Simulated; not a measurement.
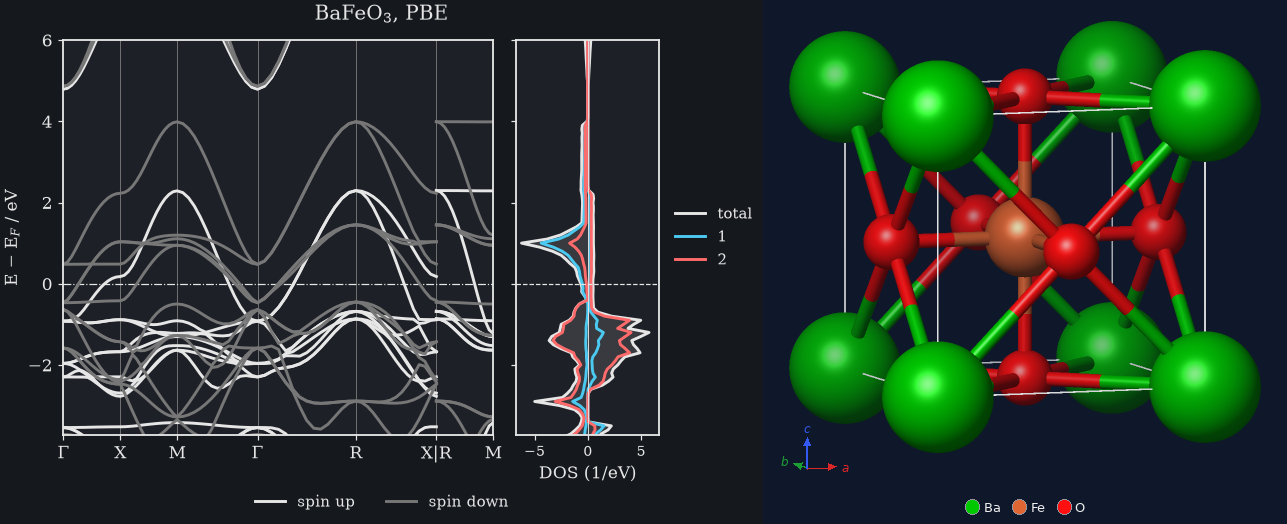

Band structure and density of states, beside the structure. Energies are counted from the Fermi level. The partial curves are projected on Löwdin-orthogonalised atomic shells. Spin-down states are drawn negative.

Calculation on BaFeO₃, space group Pm-3m, 5 atoms in the cell.

Method: DFT PBE, scalar-relativistic, plane waves, PAW, spin-polarised, 10×10×10 k mesh, 420 eV cutoff, Gaussian smearing of 0.1 eV.

**Assign each number in the legend. The candidates: Fe, O.**

1 is Fe; 2 is O.

**Is there a gap at the Fermi level?**

A metal: 2 spin-up and 3 spin-down bands cross the Fermi level along this path.

The structure is an invented one, so it need not be a known or stable phase.

Run time: the run behind this (5 atoms in its input, 3 SCF iterations) took 54 s on one thread of Intel Xeon 6975P-C (Granite Rapids), with a peak memory of 0.49 GiB. The host was shared with other jobs. The program was a development build.
